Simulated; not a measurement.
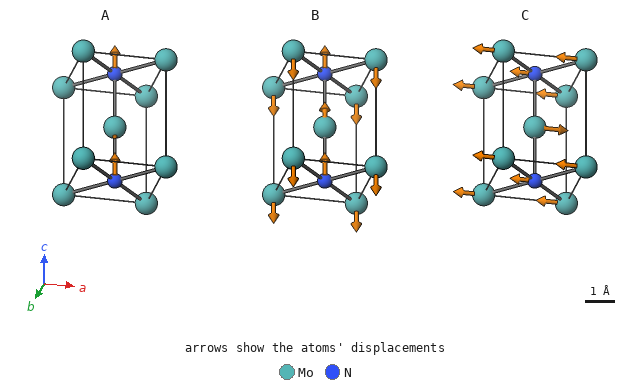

Three optical modes of crystalline Mo2N (a generated structure) at the zone centre, in no order (one member of each degenerate set). The orange arrows are the displacements of the atoms (eigenvector over the root of the mass), of arbitrary overall length and sign. Style: ball-and-stick. Shown: the cell of the calculation, from a free direction.

All numbers below come from an electronic-structure code, DFT PBE, scalar-relativistic, plane waves, PAW. Settings: plane-wave cutoff 420 eV; k-point mesh 16 × 16 × 12; occupations fermi dirac; smearing width 0.15 eV; no spin polarisation.

The frequencies depend somewhat on the k-mesh and the smearing.

Order them from the lowest to the highest frequency (imaginary ones first).

Answer. C (80 cm⁻¹), B (112 cm⁻¹), A (513 cm⁻¹). C, E_u: The Mo (1d) sublattice moves against the Mo (1a) and N sublattices, along a; it mainly bends the Mo–N bonds; the kinetic energy is shared as Mo 95 %, N 5 %. B, A₂u: The N and Mo (1d) sublattices move against the Mo (1a) sublattice, along c; it mainly bends the Mo–N bonds; the kinetic energy is shared as Mo 91 %, N 9 %. A, A₂u: The Mo (1a) atoms hardly move; the N sublattice moves against the Mo (1d) sublattice, along c; it stretches short Mo–N bonds (2.09 Å); the kinetic energy is shared as N 84 %, Mo 16 %. The crystal is metallic in this run.

The PBE phonon run behind this took 4 min on one thread of Arm Neoverse V2, with a peak memory of 1.5 GiB. The command was `dft run input.yaml --threads 1 --pin off --max-ram 3072MiB --backend cpu --events-out ev --progress --plain --runs-dir out`. The host was shared with other jobs. The program was a development build.
